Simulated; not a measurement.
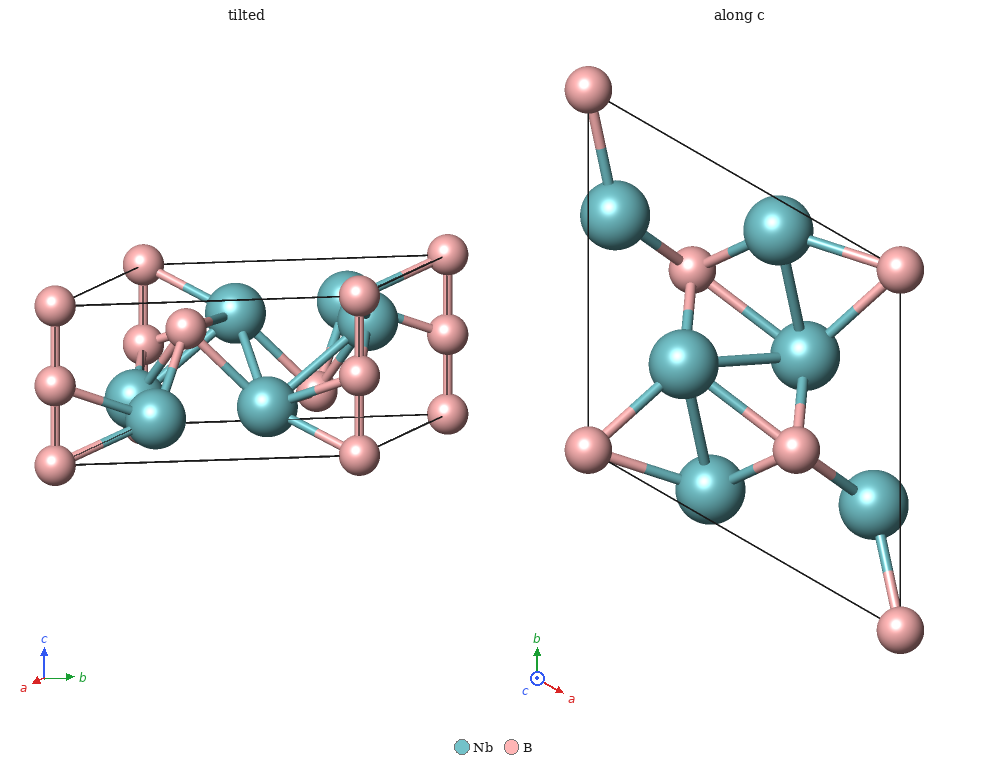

A ball-and-stick rendering, viewed slightly off an axis and along the c axis. The parallelepiped is the conventional unit cell. Cell: a = 6.65 Å, b = 6.65 Å, c = 3.41 Å, α = 90.00°, β = 90.00°, γ = 120.00°.

The cell started as a structure type filled with these elements by a generator (whether the compound takes this form wasn't checked). Earlier steps of the study, as a rule a relaxation of our own, may have changed the cell and positions, so they can lie some per cent off the listed ones. The program was used for an electronic-structure calculation on it.

Notes on the structure:

Answer. This is Nb₃B₂. The space group is P6_3/m (No. 176); the lattice is primitive hexagonal. Counting shared atoms by their share gives 6 Nb, 4 B, or 10 atoms. Taking every contact within bonding distance, one finds Nb 11 and B 8 to 9 (mean 8.5). Some metal-metal contacts may not be counted.

Theory: DFT PBE, scalar-relativistic, plane waves, PAW. Numerical settings: plane-wave cutoff 420 eV, a 6×6×12 k-point mesh, Gaussian smearing of 0.1 eV, no spin polarisation.

Is it conducting or gapped at this level?

Answer. No gap: in this calculation bands cross the Fermi level.

What does a Bader analysis give?

Answer. Nb +0.73 e; B -1.40 to -0.78 e.

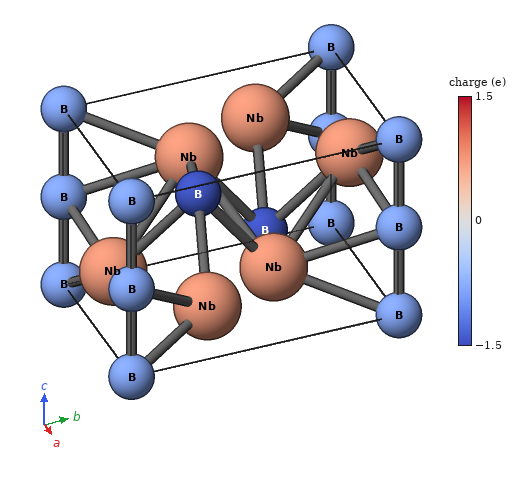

The atoms coloured by those charges. The run's cell of 10 atoms is drawn.

Does the calculation find this structure at rest?

Answer. Yes. All forces vanish to within 0.01 eV/Å. The pressure is 0.0 GPa, close to zero.

Timing: the PBE single point behind this (10 atoms in its input) needed 79 s of wall time on one thread of AMD EPYC 9R45 (Zen 5), with a peak memory of 0.93 GiB. Command: `dft run input.yaml --threads 1 --pin off --max-ram 2560MiB --backend cpu --events-out ev --progress --plain --runs-dir out`. The host was shared with other jobs. The program was a development build.
